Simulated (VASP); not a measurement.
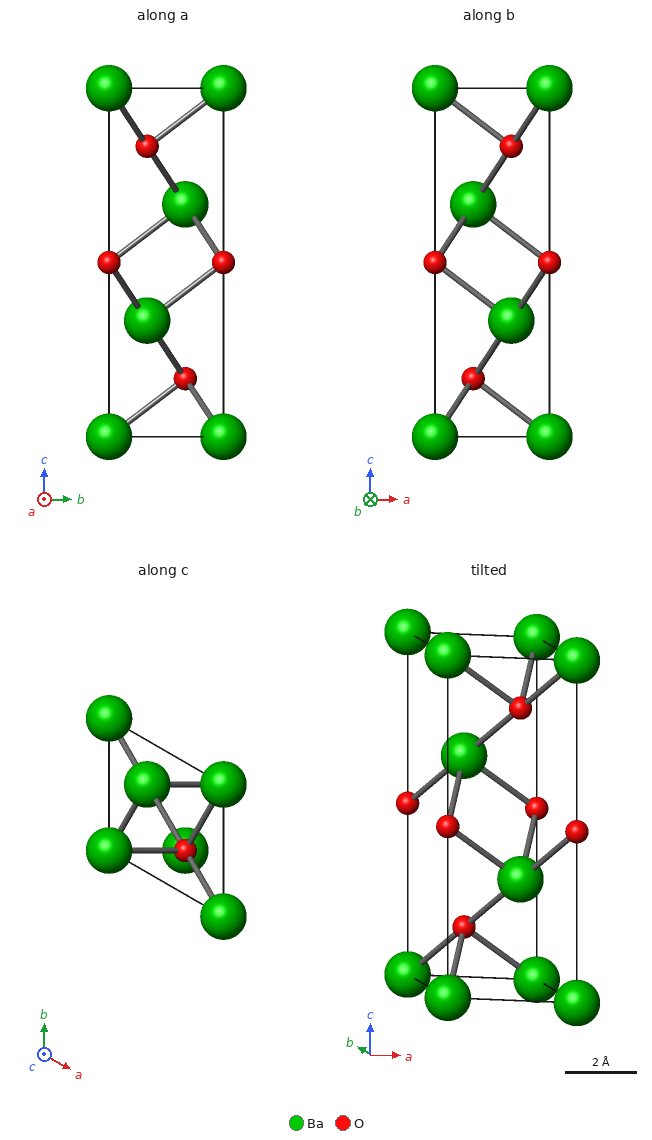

Crystal structure, ball-and-stick style, seen along the a axis, along the b axis, along the c axis and slightly off an axis. The edges of the conventional unit cell are marked.

Lattice parameters: a = 3.7633 Å, b = 3.7633 Å, c = 9.9259 Å, α = 90.000°, β = 90.000°, γ = 120.000°.

> Put the structure into a CIF with its space group and independent sites.

```cif
data_structure
_symmetry_space_group_name_H-M 'R -3 m :H'
_symmetry_Int_Tables_number 166
_cell_length_a 3.7633
_cell_length_b 3.7633
_cell_length_c 9.9259
_cell_angle_alpha 90.000
_cell_angle_beta 90.000
_cell_angle_gamma 120.000
_cell_volume 121.74
loop_
_atom_site_label
_atom_site_type_symbol
_atom_site_symmetry_multiplicity
_atom_site_Wyckoff_symbol
_atom_site_fract_x
_atom_site_fract_y
_atom_site_fract_z
_atom_site_occupancy
Ba1 Ba 3 a 0.0000 0.0000 0.0000 1
O1 O 3 b 0.3333 0.6667 0.1667 1
```

The cell started as a structure type filled with these elements by a generator (whether the compound takes this form wasn't checked). The cell was then strained or its atoms displaced on purpose. A calculation with VASP used it as input.

At this level of theory the run's own cell isn't at rest (compressed, at 6 GPa), so its distances can differ from those at equilibrium, the more so the softer the solid.

The r2SCAN single point behind this (2 atoms in its input) took 2.3 min of wall time on one MPI rank of Intel Xeon Platinum 8488C. The command was `mpirun -np 1 vasp_std`. The host was shared with other jobs, which can slow a run.
